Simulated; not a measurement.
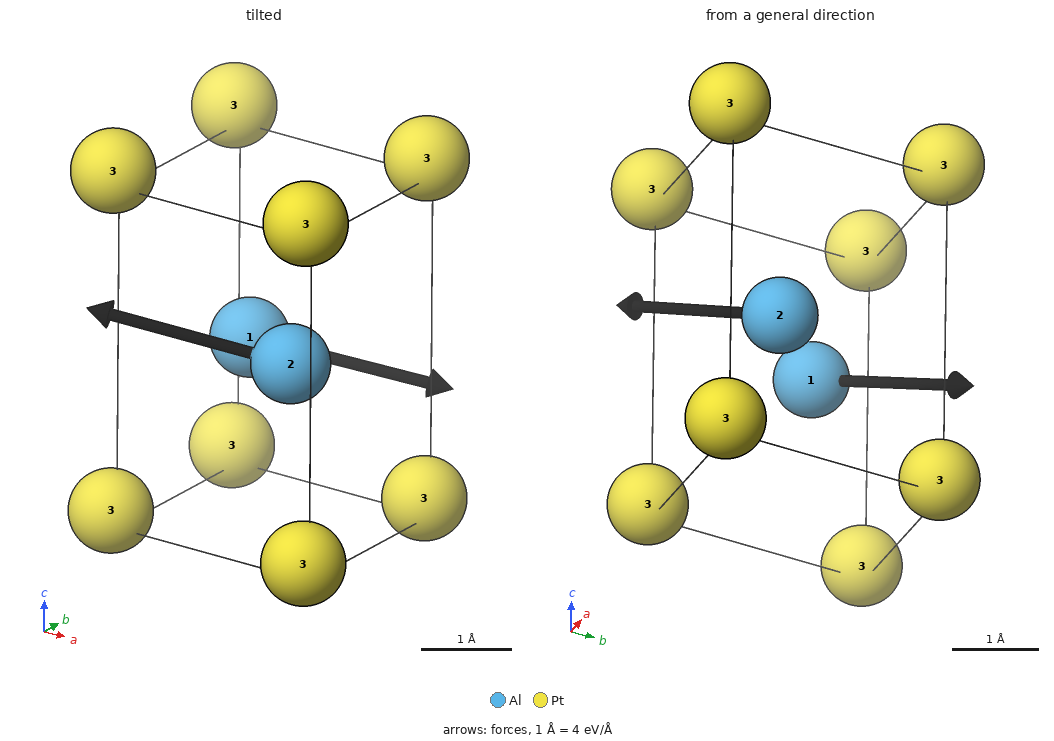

Structure drawing (spheres-only), viewed slightly off an axis and from a general direction. One simulation cell is framed, with atoms on its boundary repeated. The arrows are the computed forces on the atoms.

System: Al2Pt. Electronic-structure method: DFT, PAW plane waves, PBE. Parameters: 420 eV cutoff, k-points on a 6×6×5 grid, Gaussian smearing of 0.087 eV, no spin polarisation.

### Could this be the end point of a relaxation?

No. The atoms still feel forces of up to about 7.9 eV/Å, far above a usual threshold of 0.01 to 0.03 eV/Å.

### Which atom is furthest from force balance?

Al1 and Al2, about 7.9 eV/Å.

Provenance: a generated cell, made by putting these elements into a known structure type (the compound may or may not exist in this form), with the atoms shaken; not relaxed. It was run through an electronic-structure code as a DFT input.

Cost: the run behind this (3 atoms in its input) took 68 s (wall time) on one thread (processor not recorded). The program was a development build.
